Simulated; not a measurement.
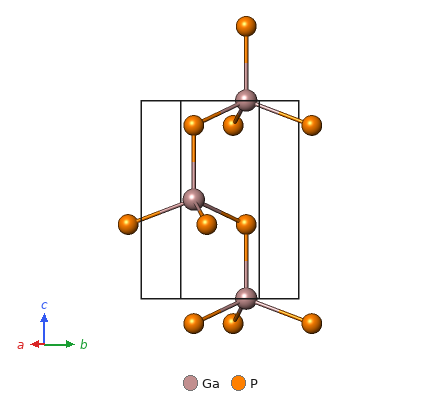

GaP (P6_3mc, No. 186): coordinates from a relaxation with the program, DFT PBEsol, scalar-relativistic, plane waves, PAW; the starting structure was generated, so it need not be a known form of this composition.

```
Ga P
1.0
     3.83312    0.00000    0.00000
    -1.91656    3.31958    0.00000
     0.00000    0.00000    6.31732
Ga P
2 2
Direct
  0.33333 0.66667 0.00056
  0.66667 0.33333 0.50056
  0.33333 0.66667 0.37444
  0.66667 0.33333 0.87444
```

Q: What will a HAADF-like image along [310] show? The image is simulated as a sum over atoms of Z^1.8, blurred by a 0.53 Å probe (no channelling). Shot noise was added.

A: The columns repeat on a rectangular net of 1.25 × 6.32 Å (plane group pg). The brightest columns hold 1 Ga per repeat; in falling brightness follow 1 P (about 25 %). Brightness is counted from the darkest point of the image. The closest visible columns (P and Ga) are 0.90 Å apart in projection. Along the beam the structure repeats every 10.14 Å (by the cell; the image doesn't show it).

```tsv
column	atoms along the beam per repeat	peak brightness
Ga	1 Ga	100 %
P	1 P	25 %
```

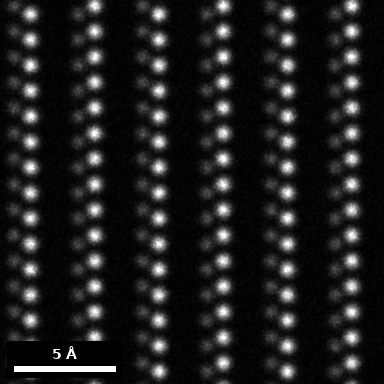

The simulated image.

Cost: a run of the PBEsol cell relaxation behind this (4 atoms in its input) took 21 s of wall time on one thread of Intel Xeon Platinum 8488C (Sapphire Rapids), with a peak memory of 0.4 GiB. The command was `dft run input.yaml --threads 1 --pin off --max-ram 2560MiB --backend cpu --events-out ev --progress --plain --runs-dir out`. The host was shared with other jobs. The program was a development build.
